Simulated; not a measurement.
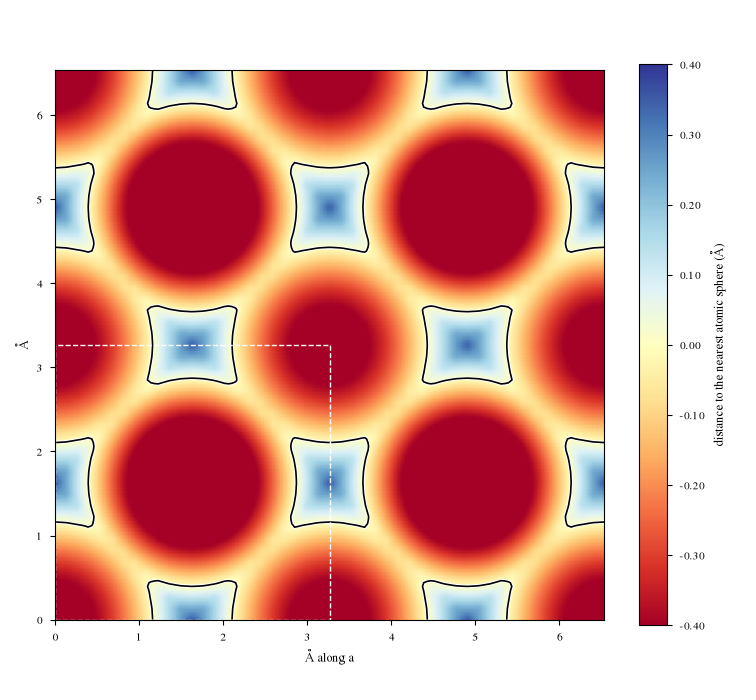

Map of the distance to the nearest atomic sphere in ZrIr in space group Pm-3m, computed on the section y = 0.336 (parallel to a and c; the dashed line is one cell). The black line marks the spheres' surfaces; positive values are empty space; unlabelled circles belong to atoms above or below the section.

Atoms are hard spheres with metallic radii: Zr 1.60 Å, Ir 1.35 Å.

Origin of the cell: the input geometry of an electronic-structure calculation (not necessarily at equilibrium).

```cif
data_structure
_symmetry_space_group_name_H-M 'Pm-3m'
_symmetry_Int_Tables_number 221
_cell_length_a 3.2675
_cell_length_b 3.2675
_cell_length_c 3.2675
_cell_angle_alpha 90.000
_cell_angle_beta 90.000
_cell_angle_gamma 90.000
_cell_volume 34.89
loop_
_atom_site_label
_atom_site_type_symbol
_atom_site_symmetry_multiplicity
_atom_site_Wyckoff_symbol
_atom_site_fract_x
_atom_site_fract_y
_atom_site_fract_z
_atom_site_occupancy
Zr1 Zr 1 a 0.00000 0.00000 0.00000 1
Ir1 Ir 1 b 0.50000 0.50000 0.50000 1
```

### Where is the largest hole in this section, and how large is it?

At 0.000, 0.336, 0.500 (fractional), where the distance reaches 0.37 Å; it is enclosed by 2 Zr + 2 Ir in a distorted tetrahedral arrangement. It is the largest hole of the crystal.

### How much of the crystal lies outside the spheres?

About 22 % of the cell's volume, and 16 % of this section's area.

### What can pass through?

The largest sphere that fits anywhere has a diameter of 0.74 Å; the largest that can travel through the crystal, about 0.4 Å.

The PBEsol single point behind this (2 atoms in its input) took 3.8 s (wall time) on 4 threads (processor not recorded). The program was a development build.
